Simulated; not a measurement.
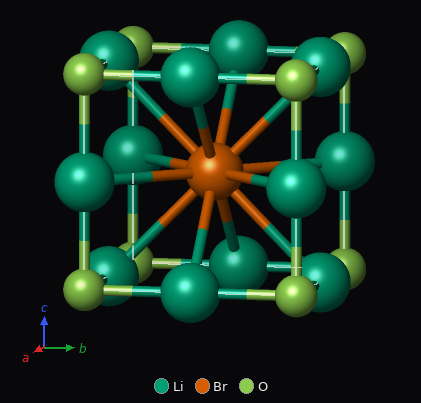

Ball-and-stick representation of a periodic structure, projected slightly off an axis. The frame is the simulation cell; atoms at its boundary are shown with their periodic copies.

```
CELL_PARAMETERS angstrom
3.98784 0.00000 0.00000
0.00000 3.98784 0.00000
0.00000 0.00000 3.98784
ATOMIC_POSITIONS crystal
Li 0.00000 0.00000 0.50000
Li 0.50000 0.00000 0.00000
Li 0.00000 0.50000 0.00000
Br 0.50000 0.50000 0.50000
O 0.00000 0.00000 0.00000
```

All computed values are from DFT PBE, scalar-relativistic, plane waves, PAW. Settings: 420 eV cutoff, k-point mesh 6×6×6, Gaussian smearing of 0.02 eV, no spin polarisation.

**Predict the Bader charges.**

Li +0.88 e; Br -0.94 e; O -1.70 e.

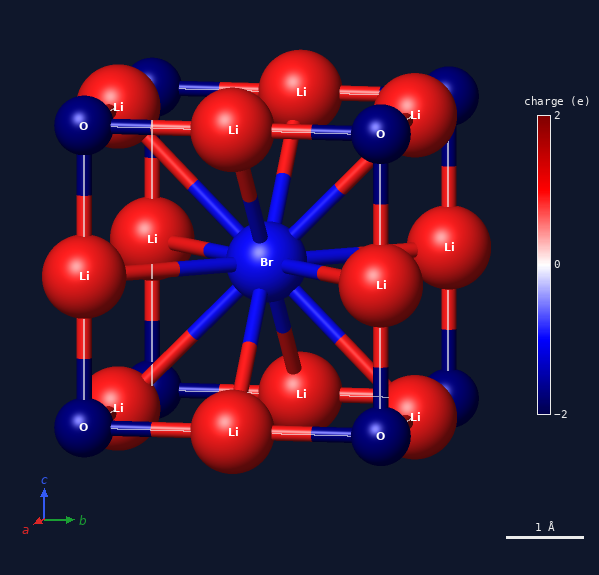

The atoms coloured by those charges.

The structure was taken from a structure based on an entry of the Crystallography Open Database. Earlier steps of the study may have refined or changed the cell and positions. The program was used for an electronic-structure calculation on it.

The PBE single point behind this (5 atoms in its input) took 31 s of wall time on one thread of Arm Neoverse V2, with a peak memory of 0.39 GiB. Launch command: `dft run input.yaml --threads 1 --pin off --max-ram 2048MiB --backend cpu --events-out ev --progress --plain --runs-dir out`. The host was shared with other jobs. The program was a development build.
